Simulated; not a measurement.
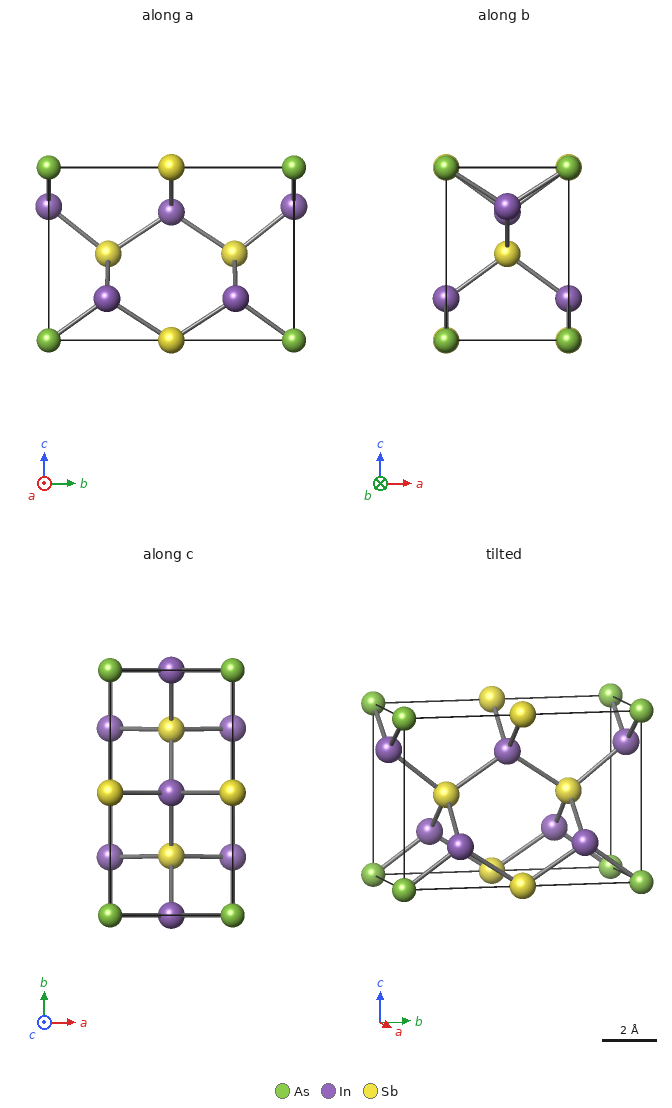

Ball-and-stick drawing of the structure, looking along the a axis, along the b axis, along the c axis and slightly off an axis. The conventional unit cell is outlined; an atom on or near a face, edge or corner is repeated at each equivalent position.

Lattice parameters: a = 4.5596 Å, b = 9.1267 Å, c = 6.4359 Å, α = 90.000°, β = 90.000°, γ = 90.000°.

Record the structure as a CIF with its space group and independent sites, with free fractional coordinates to two decimals.

```cif
data_structure
_symmetry_space_group_name_H-M 'P m m 2'
_symmetry_Int_Tables_number 25
_cell_length_a 4.5596
_cell_length_b 9.1267
_cell_length_c 6.4359
_cell_angle_alpha 90.000
_cell_angle_beta 90.000
_cell_angle_gamma 90.000
_cell_volume 267.82
loop_
_atom_site_label
_atom_site_type_symbol
_atom_site_symmetry_multiplicity
_atom_site_Wyckoff_symbol
_atom_site_fract_x
_atom_site_fract_y
_atom_site_fract_z
_atom_site_occupancy
As1 As 1 a 0.00 0.00 0.00 1
In1 In 1 c 0.50 0.00 0.77 1
Sb1 Sb 2 h 0.50 0.76 0.50 1
In2 In 2 g 0.00 0.76 0.24 1
Sb2 Sb 1 b 0.00 0.50 0.00 1
In3 In 1 d 0.50 0.50 0.74 1
```

The initial geometry was a structure type filled with these elements by a generator (whether the compound takes this form wasn't checked). The picture shows the end point of a geometry optimisation with DFT, r2SCAN, plane waves, PAW.

Time and hardware: the r2SCAN relaxation behind this (8 atoms in its input) took 3.1 min of wall time on 4 threads of Arm Neoverse V1, with a peak memory of 1.5 GiB. The command was `dft run input.yaml --threads 4 --pin off --max-ram 6451MiB --backend cpu --events-out ev --progress --plain --runs-dir out`. The host was shared, so the time is rough. The program was a development build.
